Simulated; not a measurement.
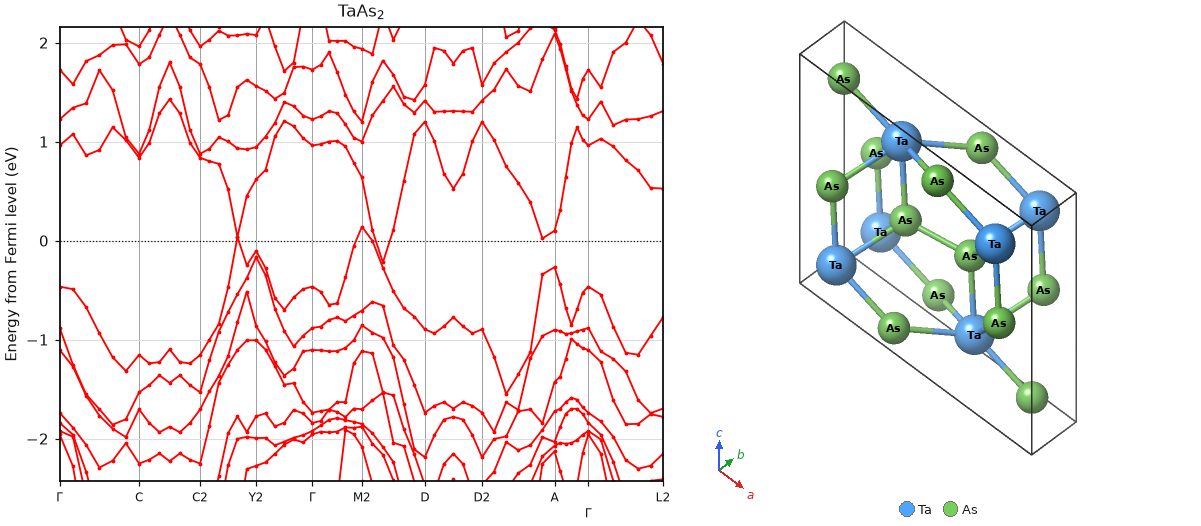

Band structure of TaAs2, space group C2/m (No. 12), 6 atoms in the cell, beside the structure. Method: DFT with PBE, PAW plane waves, no spin polarisation, 6×6×6 k mesh, 420 eV cutoff, Fermi-Dirac smearing of 0.1 eV. Energies are counted from the Fermi level. The path runs straight from each named point to the next. The path has few k points, so lines between them are rough.

A metal: bands cross the Fermi level along this path. The last band that the electron count would fill rises to 0.14 eV above the Fermi level at M2, leaving holes there, and the next band dips to 0.22 eV below it between M2 and D, holding electrons: an overlap of 0.36 eV, small enough to call it a semimetal. At C2 the nearest levels lie 1.16 eV below and 0.84 eV above the Fermi level.

The structure was built from a prototype or by substitution, so it need not be a known phase. Spin-orbit coupling is left out, which matters for Ta.

Time and hardware: the run behind this (6 atoms in its input) needed 74 s on one thread (processor not recorded). The program was a development build.
